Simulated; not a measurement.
## Run report: Al48N48, single-point calculation (part 2 of 2)

The same run, continued: Al48N48 (P1, 96 atoms in the cell); DFT, r2SCAN, PAW, plane waves; cutoff 500 eV, 1×1×1 k-mesh, Fermi–Dirac smearing of 0.01 eV. The structure was built on a prototype by a generator.

**Output, continued**
```
--- Forces (eV/Å), atoms counted from 1 ---
  atom   1  Al     1.89990651     1.45225800     1.86393695
  atom   2  Al    -0.76092659    -0.56682553     0.09424527
  atom   3  Al     0.40505863    -0.24521792    -0.31867802
  atom   4  Al     0.99454810     0.51570931    -1.45124470
  atom   5  Al    -0.82053084    -0.92754828    -0.58492642
  atom   6  Al    -1.73909820    -0.48633581     0.73910126
  atom   7  Al     1.28931393    -1.14460280     0.70793028
  atom   8  Al     0.08358646     0.08942596    -0.41763157
  atom   9  Al     0.31787012     2.75427849     0.56567762
  atom  10  Al    -0.53323225    -1.14795151    -0.85835839
  atom  11  Al     1.92839357     0.41605603     0.36440490
  atom  12  Al    -1.58042309    -0.21604938     0.23079730
  atom  13  Al     0.91494437     0.02821877    -0.28276100
  atom  14  Al     1.04888379     0.05026111     0.97090368
  atom  15  Al     1.04091234     0.42882220     0.24027376
  atom  16  Al    -2.44695131    -0.89256784     0.14791850
  atom  17  Al     0.86102473     0.60107000     0.61115904
  atom  18  Al     0.59374827     0.19510455    -0.83222697
  atom  19  Al    -0.59143484     0.94111815    -0.38246881
  atom  20  Al     0.96349500     0.37858456     0.63428267
  atom  21  Al     0.93076707     1.42947634     0.44169704
  atom  22  Al     0.67120910     0.98390365     0.08191164
  atom  23  Al    -1.18881978     0.80989170    -0.20328608
  atom  24  Al     0.73237631    -0.55996617     0.24500751
  atom  25  Al    -0.00259859    -0.50818805    -0.60576781
  atom  26  Al    -0.66102877    -0.18277026    -0.62238645
  atom  27  Al    -1.80403376     1.20836595    -0.54825838
  atom  28  Al    -0.87278968    -0.65786142    -0.38852620
  atom  29  Al     2.06458645     0.76036460     0.09620079
  atom  30  Al     0.05568612     0.31548272    -1.09833034
  atom  31  Al    -0.58089446    -0.35611817    -1.70013113
  atom  32  Al     0.75285422     1.53767777     0.81029405
  atom  33  Al     0.40943237     0.49315644    -2.93775104
  atom  34  Al    -1.28689154    -0.48117398     0.08795058
  atom  35  Al    -0.14913018     1.52954780    -0.16621518
  atom  36  Al    -2.78048929     0.73867013     0.41095598
  atom  37  Al     1.06230897     0.47859591    -0.39013925
  atom  38  Al    -0.79890193    -0.92653000     0.67602355
  atom  39  Al    -1.19188672     2.50008779    -0.29562763
  atom  40  Al    -0.45437979     0.25058460     0.24043908
  atom  41  Al    -0.15799104     0.78945912    -1.49873754
  atom  42  Al    -0.56066500    -0.98892073     1.40165851
  atom  43  Al    -0.64271703     0.24590360    -1.02954314
  atom  44  Al    -0.60552092    -0.57309270     0.07629135
  atom  45  Al     1.07237338    -1.41372140    -0.07538795
  atom  46  Al     0.54495518     1.28095082     0.43073027
  atom  47  Al     0.17993548    -2.34517981     0.44152677
  atom  48  Al     1.43462656     1.09432880    -0.15488697
  atom  49  N     -1.56587598     1.61237084    -0.02650328
  atom  50  N     -1.69272191    -0.30279735     0.75369136
  atom  51  N     -0.29888540     1.15699816     0.04062882
  atom  52  N      1.95199756     0.21838384     0.57596570
  atom  53  N     -2.12825568    -0.73786294    -0.05258091
  atom  54  N     -0.58752538     0.95752889     1.88823192
  atom  55  N      0.64359139    -1.46939246     0.48259148
  atom  56  N     -1.44257745    -0.97765097     2.05173406
  atom  57  N     -0.08399837     0.10612052    -0.18422485
  atom  58  N      0.70060416     1.20994028     0.86652240
  atom  59  N     -0.43443029     0.21000202    -0.42449406
  atom  60  N      0.40082107    -0.37831432     1.05713383
  atom  61  N     -1.54375838    -1.42097025     0.39765924
  atom  62  N      0.30434850    -0.19241360    -1.28871926
  atom  63  N      0.22151943    -3.18389752     0.07725346
  atom  64  N      1.44034115     1.09398235     0.40120629
  atom  65  N     -0.30668169    -3.08836852    -0.98320422
  atom  66  N      1.39112122     1.34024132     0.82628831
  atom  67  N     -1.28024414    -0.77120696     0.23044260
  atom  68  N      0.34189779    -0.88975996     1.54235687
  atom  69  N      1.74413703     0.91674463     0.74785768
  atom  70  N     -0.78438804     0.18567389    -0.02057065
  atom  71  N     -1.06316736     0.01198200     1.34748290
  atom  72  N     -0.06270305    -0.26363256    -0.03471508
  atom  73  N      0.38318336    -1.17488781    -0.13556619
  atom  74  N      1.29934199     0.37634746     0.23406198
  atom  75  N     -1.28057338    -0.80920715    -0.71618858
  atom  76  N     -0.06049025    -0.86118231     1.06142805
  atom  77  N      0.52207114     0.86595601     0.36502447
  atom  78  N      0.69650820    -0.42110882    -0.29281141
  atom  79  N     -0.86695202    -0.86742695    -0.17291034
  atom  80  N      0.59549132    -0.69134484     0.45692833
  atom  81  N     -0.10136219    -1.02698056    -0.94515578
  atom  82  N     -0.28897615    -0.38073807     0.49748418
  atom  83  N     -1.55251045    -0.20296571    -1.50490454
  atom  84  N     -0.03725138    -1.26647037    -1.20665735
  atom  85  N      0.18083842     1.33614212     0.13439962
  atom  86  N      1.26491081     0.66189842    -1.05235595
  atom  87  N      0.72986568    -2.06338275     0.70252814
  atom  88  N      2.62448665    -0.42680596    -1.07545012
  atom  89  N     -0.04401131     0.66021769    -0.45107900
  atom  90  N      2.55386868    -0.18321091     0.38604759
  atom  91  N      0.24521624    -1.64928495     0.37170459
  atom  92  N     -0.53586141     1.76601052    -0.95291188
  atom  93  N      0.02930603     1.40134426     2.02676605
  atom  94  N     -1.41478172     1.25024966    -2.53578151
  atom  95  N      0.90117209    -0.32469141     0.36018110
  atom  96  N     -1.75023019    -0.98897935    -1.59510118
  max |Σ_I F_I| component: 2.38e-4 eV/Å
--- Band table (eV) ---
  k-point 0: bands = ["-9.0129", "-8.6912", "-8.5395", "-8.4504", "-8.2364", "-8.2042", "-8.0421", "-7.9938", "-7.8776", "-7.7452", ... 78 levels left out ..., "2.9407", "3.1031", "3.2068", "3.2309", "3.2499", "3.3402", "3.3834", "3.4111", "3.4650", "3.5105", "3.5656", "3.5920", "3.6574", "3.7403", "3.8241", "3.8630", "3.8948", "3.9912", "4.1093", "4.1504", "4.2038", "4.2210", "4.2427", "4.2931", "4.3292", "4.3699", "4.4083", "4.4409", "4.4571",
      "4.4799", "4.5153", "4.5470", "4.6061", "4.6330", "4.6499", "4.6837", "4.7241", "4.7545", "4.7974", "4.8309", "4.8730", "4.8827", "4.9610", "5.0168", "5.0448", "5.0628", "5.1026", "5.1287", "5.1583", "5.1935", "5.2220", "5.2588", "5.2750", "5.3000", "5.3410", "5.3580", "5.4024", "5.4322", "5.4603", "5.4771", "5.5219", "5.5345", "5.5517", "5.5716", "5.5862", "5.6206", "5.6315", "5.6650", "5.7066",
      "5.7270", "5.7455", "5.8069", "5.8220", "5.8366", "5.8693", "5.8772", "5.8928", "5.9073", "5.9429", "5.9702", "6.0045", "6.0236", "6.0435", "6.0674", "6.0888", "6.1041", "6.1209", "6.1532", "6.1801", "6.1913", "6.2200", "6.2409", "6.2912", "6.3505", "6.3645", "6.3853", "6.4041", "6.4661", "6.4852", "6.5285", "6.6027", "6.6794", "6.7259", "6.8087", "12.3132", "12.5580", "12.6942", "12.7424", "12.8062",
      "12.9158", "13.0392", "13.1042", "13.1535", "13.2487", "13.2985", "13.3484", "13.4014", "13.4619", "13.5141", "13.5696", "13.6211", "13.6477", "13.7004", "13.7457", "13.7604", "13.7834", "13.8176", "13.8629", "13.8872", "13.9611", "13.9786", "14.0266", "14.0733", "14.1238", "14.1804", "14.2604", "14.3070", "14.4578", "14.5404", "14.5714", "14.6387", "14.7301", "14.7693", "14.8103", "14.8825", "14.9303", "15.0169", "15.1109", "15.4039",
      "15.4749", "15.5841", "15.6405", "15.6707", "15.7771", "15.8640", "15.9525", "15.9858", "16.0418", "16.1283", "16.1701", "16.2159", "16.2902", "16.3516", "16.3986", "16.4185", "16.5009", "16.5411", "16.6037", "16.6456", "16.6753", "16.7276", "16.7650", "16.7909", "16.8315", "16.8657", "16.9780", "17.0350", "17.1282", "17.1804", "17.1975", "17.2763", "17.3020", "17.3537", "17.3688", "17.4694", "17.4856", "17.5603", "17.5861", "17.6162",
      "17.6448", "17.6794", "17.7283", "17.7873", "17.8098", "17.8684", "17.9092", "18.0196", "18.0563", "18.0650", "18.1105"]
--- Löwdin populations: 96 sites ---
  site symbol       q [e]
     0     Al      1.8403
     1     Al      1.8375
     2     Al      1.8534
     3     Al      1.8517
     4     Al      1.8412
     5     Al      1.8593
     6     Al      1.8503
     7     Al      1.8569
     8     Al      1.8628
     9     Al      1.8538
    10     Al      1.8545
    11     Al      1.8454
    12     Al      1.8372
    13     Al      1.8630
    14     Al      1.8404
    15     Al      1.8487
    16     Al      1.8583
    17     Al      1.8513
    18     Al      1.8371
    19     Al      1.8454
    20     Al      1.8435
    21     Al      1.8877
    22     Al      1.8691
    23     Al      1.8519
    24     Al      1.8463
    25     Al      1.8582
    26     Al      1.8606
    27     Al      1.8770
    28     Al      1.8402
    29     Al      1.8396
    30     Al      1.8587
    31     Al      1.8518
    32     Al      1.8533
    33     Al      1.8471
    34     Al      1.8531
    35     Al      1.8388
    36     Al      1.8571
    37     Al      1.8227
    38     Al      1.8486
    39     Al      1.8437
    40     Al      1.8375
    41     Al      1.8521
    42     Al      1.8742
    43     Al      1.8557
    44     Al      1.8417
    45     Al      1.8452
    46     Al      1.8647
    47     Al      1.8200
    48      N      6.0819
    49      N      6.0787
    50      N      6.0674
    51      N      6.0792
    52      N      6.0983
    53      N      6.0666
    54      N      6.0685
    55      N      6.0711
    56      N      6.0918
    57      N      6.1042
    58      N      6.0871
    59      N      6.0702
    60      N      6.0753
    61      N      6.0951
    62      N      6.0851
    63      N      6.0966
    64      N      6.0787
    65      N      6.0915
    66      N      6.0835
    67      N      6.0589
    68      N      6.0672
    69      N      6.0755
    70      N      6.0923
    71      N      6.0762
    72      N      6.0596
    73      N      6.0676
    74      N      6.0994
    75      N      6.0814
    76      N      6.0939
    77      N      6.0645
    78      N      6.0715
    79      N      6.0701
    80      N      6.0736
    81      N      6.0853
    82      N      6.0683
    83      N      6.0699
    84      N      6.0807
    85      N      6.0712
    86      N      6.0752
    87      N      6.0911
    88      N      6.0592
    89      N      6.0790
    90      N      6.0884
    91      N      6.0982
    92      N      6.0579
    93      N      6.0835
    94      N      6.0545
    95      N      6.0889
  spilling = 0.008848 (of n_electrons = 384.000000)
```

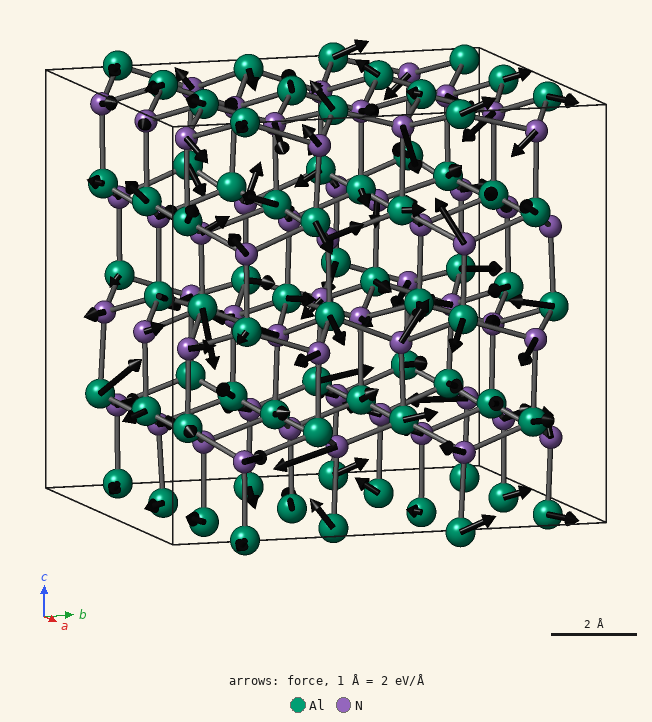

Forces on the atoms as black arrows (ball-and-stick view of the cell of the calculation, seen slightly off an axis). The largest act on N65 (3.26 eV/Å); N63 (3.19 eV/Å); N94 (3.16 eV/Å); Al1 (3.03 eV/Å), among others. Atoms are counted from 1 in the order of the input and aren't labelled in the picture. 

**Results in brief**

| quantity | value |
| --- | --- |
| outcome | converged |
| space group (tolerance 0.01 Å) | P1 (1) |
| electrons treated | 384 |
| free energy | −44562.1026 eV |
| Fermi energy | 9.561 eV |
| largest force (length of the vector) | 3.256 eV/Å |
| wall time | 5.9 s (CPU time 16 s) |
| peak memory | 3.3 GiB |

**Notes**

The k-point mesh may be coarse for a cell of this size, so the results may not be converged.

Hardware: one NVIDIA GB300 GPU, with 8 threads of Arm Neoverse V2. The host was shared with other jobs. The program was a development build.
